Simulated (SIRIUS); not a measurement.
# Al (P-3m1) in SIRIUS: single point with PBE

Aim: the single point of Al with PBE.

Program: SIRIUS 7.10.0. These are calculated values, not measurements. Logs are shortened: lines on timing, memory, paths and dates and some standing lists are left out, and cuts for length are marked. The log counts tension as positive stress, the text compression.

### Step 1. The undisturbed crystal

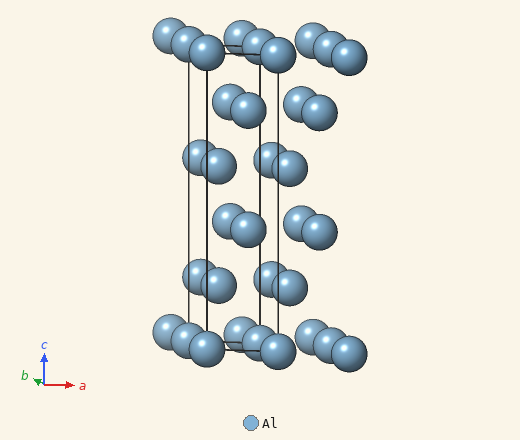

The structure, seen slightly off an axis (aluminium light blue).

The cell was built by a generator and needn't be a form met in nature.

### Step 2. Single point, PBE (atoms moved at random, drawn with an rms of 0.05 Å)

Contents of sirius.json:

```json
{
  "control": {
    "processing_unit": "cpu",
    "verbosity": 2,
    "num_bands_to_print": 14,
    "print_forces": true,
    "print_stress": true
  },
  "parameters": {
    "electronic_structure_method": "pseudopotential",
    "xc_functionals": ["XC_GGA_X_PBE", "XC_GGA_C_PBE"],
    "gk_cutoff": 6.4,
    "pw_cutoff": 12.8,
    "ngridk": [11, 11, 3],
    "shiftk": [0, 0, 0],
    "smearing": "fermi_dirac",
    "smearing_width": 0.0018374661,
    "num_bands": 14,
    "num_mag_dims": 0,
    "num_dft_iter": 100,
    "energy_tol": 1e-08,
    "density_tol": 1e-06
  },
  "iterative_solver": {
    "type": "davidson",
    "min_tolerance": 1e-09,
    "tolerance_scale": [0.1, 0.25]
  },
  "mixer": {
    "type": "anderson",
    "beta": 0.7,
    "max_history": 8
  },
  "settings": {
    "tol_ne": 1e-10,
    "pseudo_grid_cutoff": 6.5
  },
  "unit_cell": {
    "lattice_vectors": [
      [5.425781649026, 0.0, 0.0],
      [-2.712890824513, 4.698860700666, 0.0],
      [0.0, 0.0, 21.923374175927]
    ],
    "atom_coordinate_units": "lattice",
    "atom_types": ["Al"],
    "atom_files": {
      "Al": "Al.json"
    },
    "atoms": {
      "Al": [
        [0.682115, 0.323, 0.799657],
        [0.016662, 0.009946, 0.003563],
        [0.337971, 0.674214, 0.197629],
        [0.678269, 0.347711, 0.39868],
        [0.313836, 0.663023, 0.600169]
      ]
    }
  }
}
```

Potentials or basis: PseudoDojo 0.4.1 PBE standard (scalar relativistic).

The run is started by

```sh
> upf_to_json Al.upf
> OMP_NUM_THREADS=1 sirius.scf --input=sirius.json --output=out.json --task=0
```

Standard output:

```text
[info] SIRIUS version : 7.10.0
[info] number of MPI ranks           : 1
[info] MPI grid                      : 1 1
[info] maximum number of OMP threads : 1
[fft] FFT context for density and potential
[fft] =====================================
[fft]   comm size                             : 1
[fft]   plane wave cutoff                     : 12.8
[fft]   grid size                             : 25 25 96   total : 60000
[fft]   grid limits                           : -12 12   -12 12   -47 48
[fft]   number of G-vectors within the cutoff : 9849
[fft]   local number of G-vectors             : 9849
[fft]   number of G-shells                    : 2785
[fft] FFT context for coarse grid
[fft] =====================================
[fft]   comm size                             : 1
[fft]   plane wave cutoff                     : 12.8
[fft]   grid size                             : 25 25 96   total : 60000
[fft]   grid limits                           : -12 12   -12 12   -47 48
[fft]   number of G-vectors within the cutoff : 9849
[fft]   local number of G-vectors             : 9849
[fft]   number of G-shells                    : 2785
[unit cell] lattice vectors
[unit cell]   a1 :       5.4257816490      0.0000000000      0.0000000000
[unit cell]   a2 :      -2.7128908245      4.6988607007      0.0000000000
[unit cell]   a3 :       0.0000000000      0.0000000000     21.9233741759
[unit cell] reciprocal lattice vectors
[unit cell]   b1 :       1.1580239887      0.6685860369     -0.0000000000
[unit cell]   b2 :       0.0000000000      1.3371720737      0.0000000000
[unit cell]   b3 :       0.0000000000     -0.0000000000      0.2865975491
[unit cell] unit cell volume :       558.93625276 [a.u.^3]
[unit cell] 1/sqrt(omega)    :         0.04229791
[unit cell] MT volume        :         0.00000000 ( 0.00%)
[unit cell] IT volume        :       558.93625276 (100.00%)
[unit cell] number of atom types : 1
[unit cell] type id : 0 symbol : Al mt_radius :  18.750000 num_atoms : 5
[unit cell] total number of atoms : 5
[unit cell] number of symmetry classes : 5
[unit cell] number of PAW atoms : 0
[unit cell] atom id  type id  class id             position                      vector_field
[unit cell] ------------------------------------------------------------------------------------------
[unit cell]      0        0        0      0.68212   0.32300   0.79966      0.00000   0.00000   0.00000
[unit cell]      1        0        1      0.01666   0.00995   0.00356      0.00000   0.00000   0.00000
[unit cell]      2        0        2      0.33797   0.67421   0.19763      0.00000   0.00000   0.00000
[unit cell]      3        0        3      0.67827   0.34771   0.39868      0.00000   0.00000   0.00000
[unit cell]      4        0        4      0.31384   0.66302   0.60017      0.00000   0.00000   0.00000
[unit cell] atom id         position (Cartesian, a.u.)
[unit cell] ---------------------------------------------
[unit cell]      0       2.824743    1.517732   17.531180
[unit cell]      1       0.063422    0.046735    0.078113
[unit cell]      2       0.004688    3.168038    4.332695
[unit cell]      3       2.736838    1.633846    8.740411
[unit cell]      4      -0.095903    3.115453   13.157730
[... 332 lines left out ...]
[find] SCF correction                 :      -0.00000019
[find] Total energy                   :     -11.58492254 (Ha),     -23.16984507 (Ry)
[find] Free energy (E-TS)             :     -11.58563779 (Ha),     -23.17127558 (Ry)
[find] band gap (eV)                  :       0.00000000
[find] Efermi                         :       0.29140895
[ground_state] === stress tensor components [kbar] ===
[ground_state] === stress_kin ===
[ground_state] -1487.565261    0.996608    0.143341
[ground_state]     0.996608-1489.895957    1.174086
[ground_state]     0.143341    1.174086-1510.052667
[ground_state] === stress_har ===
[ground_state]    -4.889871   -0.111715    0.009593
[ground_state]    -0.111715   -4.742618    0.018059
[ground_state]     0.009593    0.018059   -1.716300
[ground_state] === stress_ewald ===
[ground_state]  2371.045329   -6.775102   -0.626363
[ground_state]    -6.775102 2379.566076    0.404779
[ground_state]    -0.626363    0.404779 2347.505047
[ground_state] === stress_vloc ===
[ground_state]  -278.241601    6.843124    0.588678
[ground_state]     6.843124 -286.717586   -0.399054
[ground_state]     0.588678   -0.399054 -257.533733
[ground_state] === stress_xc ===
[ground_state]     6.591915   -0.020986   -0.002384
[ground_state]    -0.020986    6.618171    0.002346
[ground_state]    -0.002384    0.002346    6.485510
[ground_state] === stress_core ===
[ground_state]   773.129017    0.158998    0.023494
[ground_state]     0.158998  772.953122   -0.026946
[ground_state]     0.023494   -0.026946  774.161849
[ground_state] === stress_nonloc ===
[ground_state] -1368.512299   -1.232084   -0.209229
[ground_state]    -1.232084-1367.192686    0.240816
[ground_state]    -0.209229    0.240816-1376.347419
[ground_state] === stress_us_nl ===
[ground_state] -1368.512299   -1.232084   -0.209229
[ground_state]    -1.232084-1367.192686    0.240816
[ground_state]    -0.209229    0.240816-1376.347419
[ground_state] === stress_total ===
[ground_state]    11.557228   -0.141158   -0.072870
[ground_state]    -0.141158   10.588521    1.414087
[ground_state]    -0.072870    1.414087  -17.497713
[ground_state] ==== total Forces in Ha/bohr =====
[ground_state] atom:    0, force:      -0.0013157      0.0003367      0.0038522
[ground_state] atom:    1, force:      -0.0003223     -0.0004916     -0.0060978
[ground_state] atom:    2, force:       0.0007426      0.0002334      0.0033746
[ground_state] atom:    3, force:      -0.0008549     -0.0004507     -0.0010694
[ground_state] atom:    4, force:       0.0017504      0.0003721     -0.0000596
[ground_state] ==== ultrasoft contribution from Qij =====
[ground_state] atom:    0, force:       0.0000000      0.0000000      0.0000000
[ground_state] atom:    1, force:       0.0000000      0.0000000      0.0000000
[ground_state] atom:    2, force:       0.0000000      0.0000000      0.0000000
[ground_state] atom:    3, force:       0.0000000      0.0000000      0.0000000
[ground_state] atom:    4, force:       0.0000000      0.0000000      0.0000000
[ground_state] ==== non-local contribution from Beta-projector =====
[ground_state] atom:    0, force:      -0.0038521      0.0011732      0.0061895
[ground_state] atom:    1, force:      -0.0005119     -0.0014266     -0.0121041
[ground_state] atom:    2, force:       0.0016975      0.0006750      0.0072641
[ground_state] atom:    3, force:      -0.0020283     -0.0011442      0.0004758
[ground_state] atom:    4, force:       0.0040017      0.0009338     -0.0017604
[ground_state] ==== contribution from local potential =====
[ground_state] atom:    0, force:       0.0052531     -0.0017979     -0.0062776
[ground_state] atom:    1, force:       0.0004081      0.0019446      0.0798382
[ground_state] atom:    2, force:      -0.0019057     -0.0008953     -0.0503159
[ground_state] atom:    3, force:       0.0027812      0.0019906     -0.0288685
[ground_state] atom:    4, force:      -0.0058919     -0.0014383      0.0055661
[ground_state] ==== contribution from core density =====
[ground_state] atom:    0, force:       0.0003016     -0.0000960     -0.0005068
[ground_state] atom:    1, force:       0.0000349      0.0001119      0.0010738
[ground_state] atom:    2, force:      -0.0001254     -0.0000526     -0.0007021
[ground_state] atom:    3, force:       0.0001587      0.0000976     -0.0000665
[ground_state] atom:    4, force:      -0.0003214     -0.0000760      0.0001946
[ground_state] ==== Ewald forces from ions =====
[ground_state] atom:    0, force:      -0.0030184      0.0010573      0.0044465
[ground_state] atom:    1, force:      -0.0002534     -0.0011215     -0.0749066
[ground_state] atom:    2, force:       0.0010762      0.0005063      0.0471306
[ground_state] atom:    3, force:      -0.0017664     -0.0013947      0.0273880
[ground_state] atom:    4, force:       0.0039619      0.0009526     -0.0040585
[~DFT_ground_state] local op. applied: 132110
[~DFT_ground_state] evp. work count: 44004.8
[~DFT_ground_state] number of iterative solver steps: 19530
```

Run time: 4.2 min. Hardware: 1 thread of Arm Neoverse V2, shared host; peak memory 1.2 GiB.

Results:

| Property | Result |
| --- | --- |
| Free energy | -315.2613 eV |
| Pressure | -0.2 GPa |
| Largest force | 0.315 eV/Å |
| Band gap on the k mesh | none (metal or under the smearing width) |

Forces in eV/Å, atoms in the order of the input:
```
Al  -0.068  0.017  0.198
Al  -0.017 -0.025 -0.314
Al   0.038  0.012  0.174
Al  -0.044 -0.023 -0.055
Al   0.090  0.019 -0.003
```
